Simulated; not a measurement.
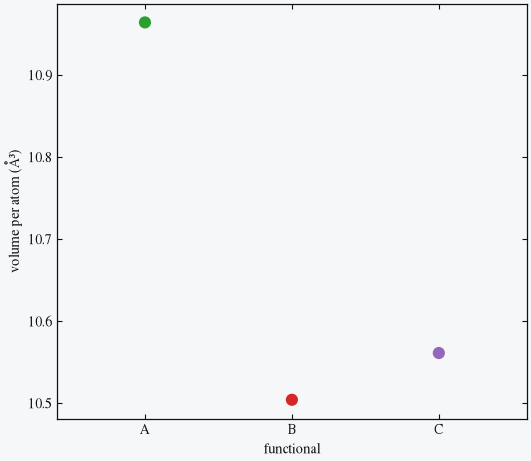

The picture above shows the volume per atom by functional for Ga₂O₃. The labels are replaced by letters. In alphabetical order the cases are: PBE; PBEsol; r2SCAN.

Computed with an electronic-structure code: relaxed lattice of one prototype by several density functionals, zero stress, symmetry kept, spin-unpolarised plane waves.

```
            setting             value
          prototype  beta-gallia host
      atoms in cell                10
periodic directions                 3
```

Which letter stands for which functional?

A: PBE (11.0 Å³); B: r2SCAN (10.5 Å³); C: PBEsol (10.6 Å³).

Cost: 3 timed runs behind this (inputs of 10 atoms) took 73 s to 2.1 min of wall time each, on 2 threads of AMD EPYC 7R13 (Zen 3). The machines were shared with other jobs. The program was a development build.
